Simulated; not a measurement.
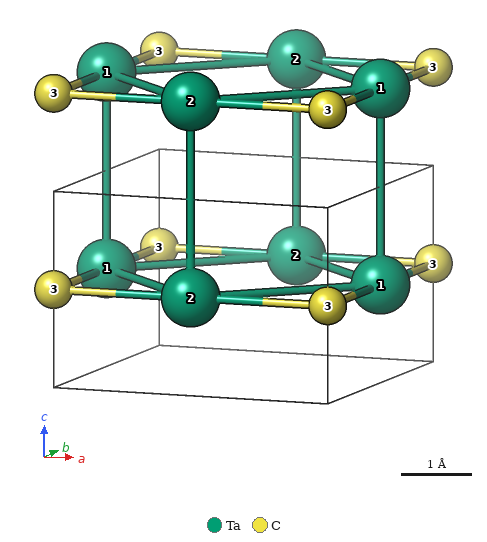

*The structure as given in the input (ball-and-stick view of the cell of the calculation, repeated 1 × 1 × 2, seen slightly off an axis; atoms are numbered from 1 in the order of the input).*

Near neighbours in the crystal (not all of them lie inside the picture): Ta has 2 C at 2.12 Å and 6 Ta at 2.86 to 2.99 Å; C has 4 Ta at 2.12 Å.

Geometry relaxation, with input and output: Ta2C (part 1 of 2)

The run: geometry relaxation of Ta2C (P4/mmm, 3 atoms in the cell). Method and program: DFT PBE, scalar-relativistic, plane waves, PAW, no spin polarisation.

The structure was made by a generator, so it may or may not be a known phase. Figures and captions count atoms from 1; the log counts them from 0 in places.

Output:
```
Engine: dft, x86_64-unknown-linux-gnu
Pseudopotentials: kind: paw
Pseudopotential: Ta, paw, valence charge 13, recommended cutoff 420 eV (normal), Ta.paw
Pseudopotential: C, paw, valence charge 4, recommended cutoff 420 eV (normal), C.paw
Functional definition: PBE
  parameter kappa = 0.804
  parameter beta = 0.06672455060314922
  exchange = pbe_x(kappa = kappa, mu = beta*pi^2/3)
  correlation = pbe_c(beta = beta)
Crystal: 3 atoms, lattice volume = 51.275 Å³
Basis set: ecut = 420 eV, 1009 PW (Γ), exchange–correlation on 60×60×40 points (8 copies of the dense FFT grid, shifted against one another)
Bands: 19, of which v1, the nominal top of the filled ones, is band 15 counted from 1 (14 counted from 0)
Symmetry: 16 space group operations
Space group: P4/mmm (ITA 123), of the structure as read, at distance tolerance 3.7e-5 Å
k-points: 252 of 2304
Non-local potential: Ta, projectors of the file, l = 0: 3, l = 1: 2, l = 2: 2, l = 3: 1
Non-local potential: C, projectors of the file, l = 0: 2, l = 1: 2, l = 2: 1
PAW form: soft (Blöchl's): semilocal exchange-correlation on the pseudo side does not see the compensation charge
PAW one-centre angular grid: Ta, 590 points (default); XC on 64 Gauss nodes
PAW one-centre angular grid: C, 110 points (default); XC on 64 Gauss nodes
Initial density: superposition of atomic densities (neutral atoms: chi_scale 0, normalization atom), corrected by the library's trained network
Initial wavefunctions: pseudopotential atomic-orbital guess
Functional: x = pbe(κ = 0.804, μ = 0.2195149727645171), c = pbe(β = 0.06672455060314922)
SCF iter   1: F=—  HF=-20112.604013 eV  |F-HF|=—  |Δ(HF+E_count)|=         —  Δρ=1.00e-2  dr2=5.09e-2  ethr=1.77e-3  ⟨swp⟩=5.0  Hψ=22021  notcnv=0
preconditioner: auto → Kerker (q_TF=auto, 2.495 Å⁻¹)  [metal: Δε(μ)=0.005 eV  Ē_g=5.363 eV  σ=0.100 eV  W_gap=0.03  n_scr=10 (ndim 8)  ℏωp=19.4 eV  f_vac=0.000  D(μ)=3.20/eV (n_scr^D=38)]
SCF iter   2: F=—  HF=-20112.597918 eV  |F-HF|=—  |Δ(HF+E_count)|=   6.09e-3  Δρ=6.11e-3  dr2=2.20e-2  ethr=1.70e-4  ⟨swp⟩=1.0  Hψ=6813  notcnv=0  defer=1
SCF iter   3: F=—  HF=-20112.592785 eV  |F-HF|=—  |Δ(HF+E_count)|=   5.13e-3  Δρ=8.94e-4  dr2=5.37e-4  ethr=7.34e-5  ⟨swp⟩=2.0  Hψ=5860  notcnv=0  defer=1
SCF iter   4: F=—  HF=-20112.592643 eV  |F-HF|=—  |Δ(HF+E_count)|=   1.42e-4  Δρ=2.25e-4  dr2=2.39e-5  ethr=1.79e-6  ⟨swp⟩=2.0  Hψ=6095  notcnv=0  defer=1
SCF iter   5: F=—  HF=-20112.592775 eV  |F-HF|=—  |Δ(HF+E_count)|=   1.32e-4  Δρ=6.23e-5  dr2=2.17e-6  ethr=7.95e-8  ⟨swp⟩=2.0  Hψ=6030  notcnv=0  defer=2
SCF iter   6: F=-20112.592776 eV  HF=-20112.592776 eV  |F-HF|=6.26e-8  |Δ(HF+E_count)|=   6.42e-7  Δρ=1.54e-5  dr2=9.46e-8  ethr=3.33e-10  ⟨swp⟩=7.8  Hψ=31042  notcnv=0
SCF 1 converged in 6 iterations: F = -20112.592776 eV  dr2 = 9.46e-8
  greatest PAW one-centre occupation: 0.999 electrons in one spin orbital (limit 2), on the Ta atom at site 1 (counted from 0), in its partial waves of l = 0
relax step   1: F+E_penalty+E_count = -20112.59277604 eV  Δ(F+E_penalty+E_count) = +0.000e0 eV  max|allowed force component| = 1.134e-29 eV/Å  Δτ_max = 0.0000 Å  P = +0.228 GPa  Ω = 51.275 Å³  (6 SCF iters, dr2 threshold 1.00e-7 eV, accepted)
Crystal: 3 atoms, lattice volume = 51.724 Å³
Initial density: handed on by an earlier stage of this run
Initial wavefunctions: those handed on with the density
iter 1 solved again at ethr=9.27e-6 eV; its pass at ethr=3.10e-3 eV (dr2=2.78e-3 eV) is discarded
SCF iter   1: F=—  HF=-20112.592557 eV  |F-HF|=—  |Δ(HF+E_count)|=         —  Δρ=1.74e-3  dr2=2.82e-3  ethr=9.27e-6  ⟨swp⟩=1.6  Hψ=29835  notcnv=0
preconditioner: auto → Kerker (q_TF=auto, 2.492 Å⁻¹)  [metal: Δε(μ)=0.003 eV  Ē_g=5.337 eV  σ=0.100 eV  W_gap=0.01  n_scr=10 (ndim 8)  ℏωp=19.3 eV  f_vac=0.000  D(μ)=3.07/eV (n_scr^D=30)]
SCF iter   2: F=—  HF=-20112.592194 eV  |F-HF|=—  |Δ(HF+E_count)|=   3.63e-4  Δρ=8.55e-4  dr2=6.58e-4  ethr=9.27e-6  ⟨swp⟩=1.4  Hψ=4877  notcnv=0
SCF iter   3: F=—  HF=-20112.592050 eV  |F-HF|=—  |Δ(HF+E_count)|=   1.44e-4  Δρ=1.46e-4  dr2=1.73e-5  ethr=2.19e-6  ⟨swp⟩=1.8  Hψ=5097  notcnv=0
SCF iter   4: F=—  HF=-20112.592180 eV  |F-HF|=—  |Δ(HF+E_count)|=   1.30e-4  Δρ=4.33e-5  dr2=7.69e-7  ethr=5.77e-8  ⟨swp⟩=2.0  Hψ=5930  notcnv=0
iter 5 did not close the SCF: its close was put off for the readings that it lacked (scf_convergence_deferred on its scf_iter line)
SCF iter   5: F=-20112.592180 eV  HF=-20112.592180 eV  |F-HF|=1.28e-9  |Δ(HF+E_count)|=   1.38e-7  Δρ=5.68e-6  dr2=1.35e-8  ethr=2.56e-9  ⟨swp⟩=2.0  Hψ=5960  notcnv=0
SCF iter   6: F=-20112.592180 eV  HF=-20112.592180 eV  |F-HF|=2.87e-10  |Δ(HF+E_count)|=   3.84e-9  Δρ=1.11e-6  dr2=1.07e-9  ethr=4.50e-11  ⟨swp⟩=5.6  Hψ=26608  notcnv=0
SCF 2 converged in 6 iterations: F = -20112.592180 eV  dr2 = 1.07e-9
relax step   2: F+E_penalty+E_count = -20112.59218002 eV  Δ(F+E_penalty+E_count) = +5.960e-4 eV  max|allowed force component| = 7.613e-29 eV/Å  Δτ_max = 0.0000 Å  P = -0.680 GPa  Ω = 51.724 Å³  energy of the carried Pulay correction = -3.655e-4 eV  (6 SCF iters, dr2 threshold 3.00e-7 eV, rejected (line search))
Crystal: 3 atoms, lattice volume = 51.420 Å³
Basis set: ecut = 420 eV, 997 PW (Γ), exchange–correlation on 60×60×40 points (8 copies of the dense FFT grid, shifted against one another)
iter 1 solved again at ethr=7.58e-7 eV; its pass at ethr=3.10e-3 eV (dr2=2.27e-4 eV) is discarded
SCF iter   1: F=—  HF=-20112.593192 eV  |F-HF|=—  |Δ(HF+E_count)|=         —  Δρ=6.15e-4  dr2=2.59e-4  ethr=7.58e-7  ⟨swp⟩=2.2  Hψ=29327  notcnv=0
preconditioner: auto → Kerker (q_TF=auto, 2.494 Å⁻¹)  [metal: Δε(μ)=0.006 eV  Ē_g=5.348 eV  σ=0.100 eV  W_gap=0.03  n_scr=10 (ndim 8)  ℏωp=19.4 eV  f_vac=0.000  D(μ)=3.04/eV (n_scr^D=30)]
SCF iter   2: F=—  HF=-20112.593155 eV  |F-HF|=—  |Δ(HF+E_count)|=   3.77e-5  Δρ=3.44e-4  dr2=7.97e-5  ethr=7.58e-7  ⟨swp⟩=1.4  Hψ=4892  notcnv=0
SCF iter   3: F=—  HF=-20112.593264 eV  |F-HF|=—  |Δ(HF+E_count)|=   1.09e-4  Δρ=5.66e-5  dr2=2.22e-6  ethr=2.66e-7  ⟨swp⟩=2.2  Hψ=5887  notcnv=0
SCF iter   4: F=—  HF=-20112.593263 eV  |F-HF|=—  |Δ(HF+E_count)|=   5.33e-7  Δρ=1.79e-5  dr2=1.06e-7  ethr=7.39e-9  ⟨swp⟩=2.0  Hψ=6103  notcnv=0
SCF iter   5: F=—  HF=-20112.593263 eV  |F-HF|=—  |Δ(HF+E_count)|=   3.39e-8  Δρ=2.20e-6  dr2=1.96e-9  ethr=3.53e-10  ⟨swp⟩=2.0  Hψ=6157  notcnv=0
SCF iter   6: F=—  HF=-20112.593263 eV  |F-HF|=—  |Δ(HF+E_count)|=  5.17e-10  Δρ=4.46e-7  dr2=1.04e-10  ethr=6.52e-12  ⟨swp⟩=2.0  Hψ=7766  notcnv=0
SCF iter   7: F=-20112.593263 eV  HF=-20112.593263 eV  |F-HF|=3.64e-12  |Δ(HF+E_count)|=  1.46e-11  Δρ=9.27e-8  dr2=7.59e-12  ethr=1.00e-12  ⟨swp⟩=5.8  Hψ=19861  notcnv=0
SCF 3 converged in 7 iterations: F = -20112.593263 eV  dr2 = 7.59e-12
relax step   3: F+E_penalty+E_count = -20112.59326331 eV  Δ(F+E_penalty+E_count) = -4.873e-4 eV  max|allowed force component| = 9.992e-30 eV/Å  Δτ_max = 0.0000 Å  P = +0.078 GPa  Ω = 51.420 Å³  energy of the carried Pulay correction = -1.090e-4 eV  (7 SCF iters, accepted)
Crystal: 3 atoms, lattice volume = 51.456 Å³
iter 1 solved again at ethr=1.42e-7 eV; its pass at ethr=3.10e-3 eV (dr2=4.25e-5 eV) is discarded
SCF iter   1: F=—  HF=-20112.593107 eV  |F-HF|=—  |Δ(HF+E_count)|=         —  Δρ=2.10e-4  dr2=4.34e-5  ethr=1.42e-7  ⟨swp⟩=2.1  Hψ=28878  notcnv=0
preconditioner: auto → Kerker (q_TF=auto, 2.494 Å⁻¹)  [metal: Δε(μ)=0.005 eV  Ē_g=5.347 eV  σ=0.100 eV  W_gap=0.03  n_scr=10 (ndim 8)  ℏωp=19.4 eV  f_vac=0.000  D(μ)=3.05/eV (n_scr^D=30)]
SCF iter   2: F=—  HF=-20112.593234 eV  |F-HF|=—  |Δ(HF+E_count)|=   1.27e-4  Δρ=8.02e-5  dr2=7.02e-6  ethr=1.42e-7  ⟨swp⟩=1.7  Hψ=5078  notcnv=0
SCF iter   3: F=—  HF=-20112.593232 eV  |F-HF|=—  |Δ(HF+E_count)|=   2.54e-6  Δρ=1.49e-5  dr2=2.45e-7  ethr=2.34e-8  ⟨swp⟩=1.8  Hψ=5133  notcnv=0
iter 4 did not close the SCF: its close was put off for the readings that it lacked (scf_convergence_deferred on its scf_iter line)
SCF iter   4: F=-20112.593232 eV  HF=-20112.593232 eV  |F-HF|=1.05e-8  |Δ(HF+E_count)|=   5.89e-8  Δρ=4.90e-6  dr2=1.64e-8  ethr=8.16e-10  ⟨swp⟩=2.0  Hψ=5795  notcnv=0
iter 5 did not close the SCF: its close was put off for the readings that it lacked (scf_convergence_deferred on its scf_iter line)
SCF iter   5: F=-20112.593232 eV  HF=-20112.593232 eV  |F-HF|=2.58e-10  |Δ(HF+E_count)|=   3.05e-9  Δρ=1.06e-6  dr2=7.28e-10  ethr=5.47e-11  ⟨swp⟩=2.0  Hψ=6392  notcnv=0
SCF iter   6: F=-20112.593232 eV  HF=-20112.593232 eV  |F-HF|=1.09e-11  |Δ(HF+E_count)|=  8.00e-11  Δρ=1.76e-7  dr2=2.56e-11  ethr=2.43e-12  ⟨swp⟩=4.9  Hψ=23569  notcnv=0
SCF 4 converged in 6 iterations: F = -20112.593232 eV  dr2 = 2.56e-11
relax step   4: F+E_penalty+E_count = -20112.59323175 eV  Δ(F+E_penalty+E_count) = +3.156e-5 eV  max|allowed force component| = 1.188e-29 eV/Å  Δτ_max = 0.0000 Å  P = -0.068 GPa  Ω = 51.456 Å³  energy of the carried Pulay correction = -1.430e-4 eV  (6 SCF iters, accepted)
Crystal: 3 atoms, lattice volume = 51.438 Å³
iter 1 solved again at ethr=1.99e-8 eV; its pass at ethr=3.10e-3 eV (dr2=5.96e-6 eV) is discarded
SCF iter   1: F=—  HF=-20112.593123 eV  |F-HF|=—  |Δ(HF+E_count)|=         —  Δρ=7.87e-5  dr2=6.02e-6  ethr=1.99e-8  ⟨swp⟩=2.2  Hψ=28878  notcnv=0
preconditioner: auto → Kerker (q_TF=auto, 2.494 Å⁻¹)  [metal: Δε(μ)=0.003 eV  Ē_g=5.349 eV  σ=0.100 eV  W_gap=0.02  n_scr=10 (ndim 8)  ℏωp=19.4 eV  f_vac=0.000  D(μ)=3.05/eV (n_scr^D=30)]
SCF iter   2: F=—  HF=-20112.593253 eV  |F-HF|=—  |Δ(HF+E_count)|=   1.31e-4  Δρ=3.34e-5  dr2=1.15e-6  ethr=1.99e-8  ⟨swp⟩=1.5  Hψ=4985  notcnv=0
iter 3 did not close the SCF: its close was put off for the readings that it lacked (scf_convergence_deferred on its scf_iter line)
SCF iter   3: F=-20112.593253 eV  HF=-20112.593253 eV  |F-HF|=9.66e-9  |Δ(HF+E_count)|=   2.33e-7  Δρ=4.29e-6  dr2=1.64e-8  ethr=3.83e-9  ⟨swp⟩=1.9  Hψ=5358  notcnv=0
iter 4 did not close the SCF: its close was put off for the readings that it lacked (scf_convergence_deferred on its scf_iter line)
SCF iter   4: F=-20112.593253 eV  HF=-20112.593253 eV  |F-HF|=5.38e-10  |Δ(HF+E_count)|=   5.90e-9  Δρ=1.20e-6  dr2=1.09e-9  ethr=5.47e-11  ⟨swp⟩=2.0  Hψ=6115  notcnv=0
iter 5 did not close the SCF: its close was put off for the readings that it lacked (scf_convergence_deferred on its scf_iter line)
SCF iter   5: F=-20112.593253 eV  HF=-20112.593253 eV  |F-HF|=3.64e-12  |Δ(HF+E_count)|=  2.07e-10  Δρ=3.56e-7  dr2=6.66e-11  ethr=3.62e-12  ⟨swp⟩=2.0  Hψ=6195  notcnv=0
SCF iter   6: F=-20112.593253 eV  HF=-20112.593253 eV  |F-HF|=1.46e-11  |Δ(HF+E_count)|=  1.09e-11  Δρ=7.21e-8  dr2=3.83e-12  ethr=1.00e-12  ⟨swp⟩=4.9  Hψ=20580  notcnv=0
SCF 5 converged in 6 iterations: F = -20112.593253 eV  dr2 = 3.83e-12
relax step   5: F+E_penalty+E_count = -20112.59325298 eV  Δ(F+E_penalty+E_count) = -2.123e-5 eV  max|allowed force component| = 4.174e-30 eV/Å  Δτ_max = 0.0000 Å  P = -0.000 GPa  Ω = 51.438 Å³  energy of the carried Pulay correction = -1.262e-4 eV  (6 SCF iters, accepted)
Initial wavefunctions: pseudopotential atomic-orbital guess (no wavefunctions were taken with the density)
iter 1 solved again at ethr=2.42e-8 eV; its pass at ethr=3.10e-3 eV (dr2=7.26e-6 eV) is discarded
SCF iter   1: F=—  HF=-20112.593258 eV  |F-HF|=—  |Δ(HF+E_count)|=         —  Δρ=1.27e-5  dr2=9.70e-9  ethr=2.42e-8  ⟨swp⟩=3.4  Hψ=35674  notcnv=0
preconditioner: auto → Kerker (q_TF=auto, 2.494 Å⁻¹)  [metal: Δε(μ)=0.001 eV  Ē_g=5.349 eV  σ=0.100 eV  W_gap=0.00  n_scr=10 (ndim 8)  ℏωp=19.4 eV  f_vac=0.000  D(μ)=3.05/eV (n_scr^D=30)]
SCF iter   2: F=—  HF=-20112.593390 eV  |F-HF|=—  |Δ(HF+E_count)|=   1.32e-4  Δρ=7.07e-6  dr2=6.23e-9  ethr=3.23e-11  ⟨swp⟩=3.0  Hψ=9849  notcnv=0
SCF iter   3: F=—  HF=-20112.593390 eV  |F-HF|=—  |Δ(HF+E_count)|=   1.09e-8  Δρ=2.46e-6  dr2=4.03e-10  ethr=2.08e-11  ⟨swp⟩=2.0  Hψ=6190  notcnv=0
SCF iter   4: F=—  HF=-20112.593390 eV  |F-HF|=—  |Δ(HF+E_count)|=   1.67e-9  Δρ=8.00e-7  dr2=3.70e-11  ethr=1.34e-12  ⟨swp⟩=2.0  Hψ=6198  notcnv=0
iter 5 did not close the SCF: its close was put off for the readings that it lacked (scf_convergence_deferred on its scf_iter line)
SCF iter   5: F=-20112.593390 eV  HF=-20112.593390 eV  |F-HF|=1.82e-11  |Δ(HF+E_count)|=  1.86e-10  Δρ=2.50e-7  dr2=8.94e-12  ethr=1.00e-12  ⟨swp⟩=1.4  Hψ=4894  notcnv=0
iter 6 did not close the SCF: its close was put off for the readings that it lacked (scf_convergence_deferred on its scf_iter line)
SCF iter   6: F=-20112.593390 eV  HF=-20112.593390 eV  |F-HF|=7.28e-12  |Δ(HF+E_count)|=  1.82e-11  Δρ=1.08e-7  dr2=3.09e-12  ethr=1.00e-12  ⟨swp⟩=1.0  Hψ=4788  notcnv=0
iter 7 did not close the SCF: its close was put off for the readings that it lacked (scf_convergence_deferred on its scf_iter line)
SCF iter   7: F=-20112.593390 eV  HF=-20112.593390 eV  |F-HF|=7.28e-12  |Δ(HF+E_count)|=  7.28e-12  Δρ=4.78e-8  dr2=8.40e-13  ethr=1.00e-12  ⟨swp⟩=1.0  Hψ=4788  notcnv=0
iter 8 did not close the SCF: its close was put off for the readings that it lacked (scf_convergence_deferred on its scf_iter line)
SCF iter   8: F=-20112.593390 eV  HF=-20112.593390 eV  |F-HF|=3.64e-12  |Δ(HF+E_count)|=  1.46e-11  Δρ=2.19e-8  dr2=1.57e-13  ethr=1.00e-12  ⟨swp⟩=1.0  Hψ=4788  notcnv=0
SCF iter   9: F=-20112.593390 eV  HF=-20112.593390 eV  |F-HF|=3.64e-12  |Δ(HF+E_count)|=  1.46e-11  Δρ=1.40e-9  dr2=1.08e-15  ethr=1.00e-12  ⟨swp⟩=3.1  Hψ=15935  notcnv=0
SCF 6 converged in 9 iterations: F = -20112.593390 eV  dr2 = 1.08e-15
relax step   6: F+E_penalty+E_count = -20112.59339041 eV  Δ(F+E_penalty+E_count) = -1.374e-4 eV  max|allowed force component| = 8.415e-30 eV/Å  Δτ_max = 0.0000 Å  P = +0.003 GPa  Ω = 51.438 Å³  stress off target by 9.51e-3 GPa  SCF on the basis re-selected at this cell (its energy is not comparable with the rows above)  (9 SCF iters)
```

Time and hardware: the PBE cell relaxation behind this (3 atoms in its input) took 93 s (wall time) on one thread of Intel Xeon at 2.7 GHz, with a peak memory of 0.52 GiB. The command was `dft run input.yaml --threads 1 --pin off --max-ram 2560MiB --backend cpu --events-out ev --progress --plain --runs-dir out`. The host was shared with other jobs. The program was a development build.
